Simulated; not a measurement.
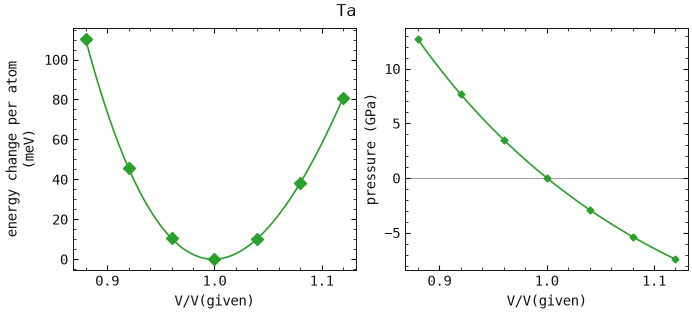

Figure. Energy change per atom and pressure against V/V(given) for Ta, space group Fd-3m (No. 227).

V(given) is 26.12 Å³/atom.

A third-order Birch–Murnaghan fit gives V0 = 26.09 Å³/atom, B0 = 79.8 GPa and B′ = 3.3. The energy change per atom is 110 meV at V/V(given) 0.88 and 81 meV at 1.12; the lowest computed point is at V/V(given) 1.00 (0 meV), and no other minimum shows. The pressure falls from 12.67 GPa at V/V(given) 0.88 to −7.42 GPa at 1.12, and changes sign near 1.00.

Computed with an electronic-structure code: plane-wave DFT, scalar-relativistic PAW made under PBE with cores redone for the functional, no dispersion; the given relaxed cell is scaled uniformly, energy at zero smearing counts from the unscaled cell, pressure at the given Fermi-Dirac smearing is positive in compression. Level: LDA, no spin polarisation.

wave cutoff 420 eV; smearing width 0.1 eV; k mesh 10×10×10.

Cell as given: a = 4.196 Å, b = 4.196 Å, c = 4.196 Å, α = 60.00°, β = 60.00°, γ = 60.00°; 2 atoms.

Input of one of the runs behind the figure:
```
crystal:
  lattice:
    - [0.0, 2.926859759, 2.926859759]
    - [2.926859759, 0.0, 2.926859759]
    - [2.926859759, 2.926859759, 0.0]
  atoms:
    - { symbol: Ta, position: [0.125, 0.125, 0.125] }
    - { symbol: Ta, position: [0.875, 0.875, 0.875] }
hamiltonian:
  xc: lda
  pseudopotentials:
    kind: paw
    paw:
      Ta: "pseudopotentials/Ta.paw"
basis:
  ecutwfc: 420
  fft_grid_basis: typed
kpoints:
  mp_grid: { grid: [10, 10, 10], shift: [0, 0, 0] }
magnetization:
  spin_polarized: false
scf:
  occupations: { method: fermi_dirac, width: 0.1 }
  lower_state_search: "off"
output:
  stress: true
  write_density: true
  write_potential: true
  elf: true
  volumetric_format: npy
```

Run as:
```bash
dft run input.yaml --threads 2 --pin off --max-ram 5120MiB --backend cpu --events-out ev --progress --plain --runs-dir out
```

Run times: 7 timed runs behind this (inputs of 2 atoms) took 0.85 to 1.2 s of wall time each (median 0.92 s), on 2 threads of Arm Neoverse V2. The hosts were shared, and the program was a development build.
